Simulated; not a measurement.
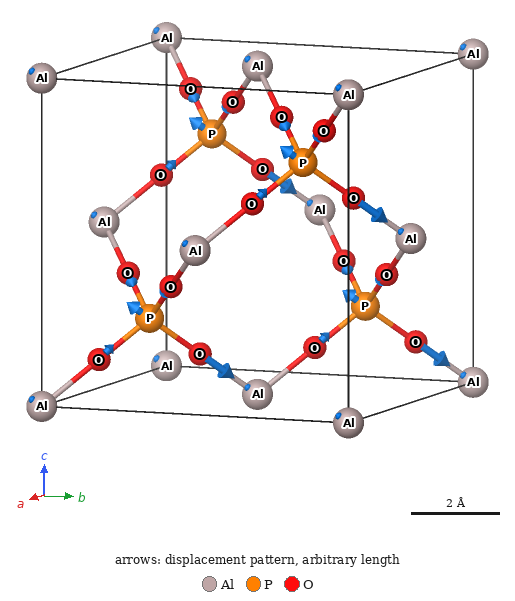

One vibrational mode of solid AlPO$_{4}$ (a generated structure) at the zone centre. The blue arrows give the relative displacements of the atoms. Style: ball-and-stick. Shown: the conventional cell (4 times the calculation's cell), slightly off an axis. Lengths and directions refer to the drawn axes.

These are results of DFT PBE, scalar-relativistic, plane waves, PAW, not measurements. Settings: plane-wave cutoff 420 eV; k-point mesh 6 × 6 × 6; occupations fixed; no spin polarisation.

Frequencies are those without the non-analytic (LO–TO) term.

### Give the symmetry, activity and frequency of this mode.

This is the T₂ mode (triply degenerate; one member of the set is drawn) at 137.2 meV, optical level 5 of 6, counted from below (1 lower level is imaginary, so the structure is unstable), infrared- and Raman-active by symmetry. Of the bonds it mainly stretches O–P, some lengthening while others shorten; the kinetic energy is shared as O 71 %, P 28 %, Al 1 %. Its infrared intensity is 92 (D/Å)²/amu for the set.

The PBE phonon run behind this took 5.1 min of wall time on one thread of Arm Neoverse V1, with a peak memory of 0.89 GiB. The command was `dft run input.yaml --threads 1 --pin off --max-ram 2048MiB --backend cpu --events-out ev --progress --plain --runs-dir out`. The host was shared, and the program was a development build.
